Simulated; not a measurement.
AlRu

Input

```
crystal:
  lattice:
    - [0.0, 2.492325208, 2.492325208]
    - [2.492325208, 0.0, 2.492325208]
    - [2.492325208, 2.492325208, 0.0]
  atoms:
    - { symbol: Al, position: [0.5, 0.5, 0.5] }
    - { symbol: Ru, position: [0.0, 0.0, 0.0], spin: 0.54 }
basis:
  ecutwfc: 420
kpoints:
  mp_grid: { grid: [20, 20, 20] }
hamiltonian:
  xc: pbe
scf:
  occupations: { method: gaussian, width: 0.1 }
output:
  forces: true
  stress: true
  eigenvalues: true
  populations: true
  write_density: true
  write_potential: true
  elf: true
  volumetric_format: npy
magnetization:
  spin_polarized: true
relax:
  adjacent_minimum: "off"
  f_tol: 0.01
  max_steps: 80
  cell: { stress_tol: 0.05 }
```

Run with:

```sh
dft run input.yaml --threads 1 --pin off --max-ram 2560MiB --backend cpu --events-out ev --progress --plain --runs-dir out
```

Below, planes, directions and counts refer to the conventional cell (a = 4.98 Å, b = 4.98 Å, c = 4.98 Å, α = 90.00°, β = 90.00°, γ = 90.00°).

The fields are those of the relaxed geometry.

Space group Fm-3m; a structure generated by program, which may or may not match a known phase; the program warned that a starting moment wasn't kept; spin-polarised, but the moments vanished.

Level of theory: DFT PBE, scalar-relativistic, plane waves, PAW.

### What can the converged valence pseudo-density and electron localisation function tell about the bonding?

Al–Ru (2.49 Å): the density is about 0.39 e/Å³ at the midpoint; the ELF is about 0.35 at the midpoint.

### Metal or insulator at this level of theory?

It has no gap at the Fermi level in this calculation.

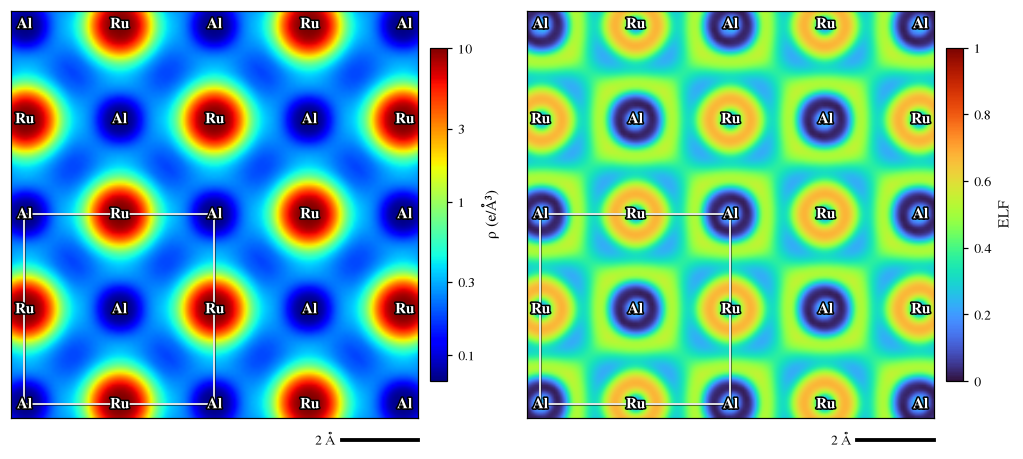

Computed valence pseudo-density and electron localisation function on the (001) plane of the conventional cell, in this order. 

In a PAW calculation such maps are meaningful between the atoms, not at the nuclei.

Run time: the PBE cell relaxation behind this (2 atoms in its input) needed 52 s of wall time on one thread of Intel Xeon Platinum 8259CL (Skylake/Cascade Lake), with a peak memory of 0.54 GiB. The host was shared with other jobs. The program was a development build.
